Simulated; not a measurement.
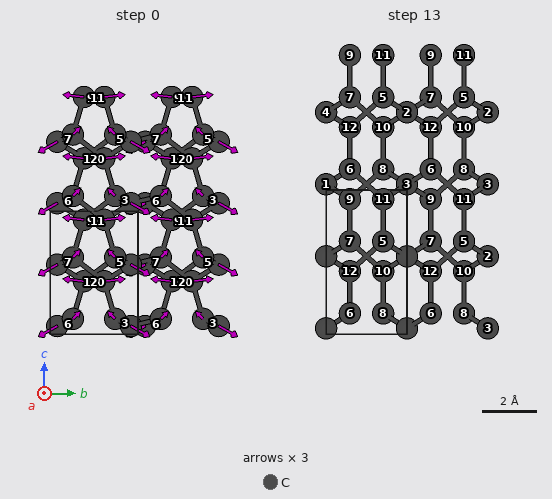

The structure of solid C (a generated structure, set up in Pca2_1) (coarse preliminary run) before (left) and after (right) a relaxation, at one scale. The purple arrows give the displacements (the part carried along by the change of the cell is left out), 3 times their true length.

A ball-and-stick model of the cell of the calculation, repeated 1 × 2 × 2 with one cell outlined, seen along the a axis.

Theory: DFT PBE, scalar-relativistic, plane waves, PAW. Set-up: plane-wave cutoff 420 eV; k-point mesh 4 × 6 × 4; occupations gaussian; smearing width 0.1 eV; no spin polarisation; cell and atoms relaxed; force threshold 0.04 eV/Å; at most 70 steps.

Q: Summarise the run.

A: Over 11 accepted moves (13 points after the start) the energy falls by 773 meV per atom. The largest force component goes from 0.51 to 0.011 eV/Å. The pressure goes from 69.85 to 0.22 GPa. The SCF was repeated twice at an unchanged geometry on a basis and grid sized afresh for the cell, which shifted the energy by 14.6 meV per atom at most. The largest moves relative to the cell, 0.35 Å, are those of C1, C2, C3 and C4. C3 goes along [−2 3 −1]. The drawn cell changes as follows: a 4.469 → 4.547 Å (+1.7 %), b 3.281 → 3.019 Å (−8.0 %), c 4.586 → 5.379 Å (+17.3 %); the volume changes by +9.8 %. Near-neighbour distances that change, for instance: C1–C11 2.183 → 1.547 Å, C5–C12 1.473 → 1.670 Å, C1–C9 1.420 → 1.547 Å, C5–C11 1.467 → 1.573 Å. New near contacts form: C1–C11 (2.18 → 1.55 Å), C2–C12 (2.18 → 1.55 Å), C3–C9 (2.18 → 1.55 Å), C4–C10 (2.18 → 1.55 Å). Bond angles that change, for instance: C9–C8–C10 111.2° → 132.0°, C5–C4–C12 105.2° → 85.4°, C1–C8–C9 116.3° → 100.7°. The space group (tolerance 0.01 Å) goes from Pca2_1 (No. 29) to Cmme (No. 67).

Timing: the PBE cell relaxation behind this (12 atoms in its input) needed 2 min on one thread of Arm Neoverse V1, with a peak memory of 0.33 GiB. Launch command: `dft run input.yaml --threads 1 --pin off --max-ram 2560MiB --backend cpu --events-out ev --progress --plain --runs-dir out`. The host was shared, so the time is rough. The program was a development build.
